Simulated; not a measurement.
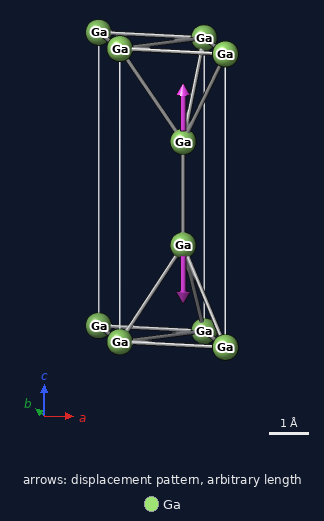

Normal modes of solid Ga (a generated structure), space group P-6m2 (No. 187), at the zone centre. The optical levels lie at 10i (×2), 25 (×2), 116, 127 cm⁻¹. One mode is drawn. The pink arrows are the displacements of the atoms (eigenvector over the root of the mass), of arbitrary overall length and sign. The picture is a ball-and-stick view of the cell of the calculation, seen slightly off an axis.

Method: DFT PBE, scalar-relativistic, plane waves, PAW. Set-up: plane-wave cutoff 420 eV; k-point mesh 18 × 18 × 6; occupations fermi dirac; smearing width 0.15 eV; no spin polarisation.

The frequencies depend somewhat on the k-mesh and the smearing.

**To which level does it belong?**

The level at 127 cm⁻¹. This is the A₁′ mode, the highest optical level, Raman-active by symmetry. The Ga (1a) atoms stay at rest; all motion is along c; atoms of one kind move against one another, with no net shift of their sublattice.

Time and hardware: the PBE phonon run behind this needed 24 min (wall time) on one thread of Intel Xeon Platinum 8559C (Emerald Rapids), with a peak memory of 2.5 GiB. The host was shared, and the program was a development build.
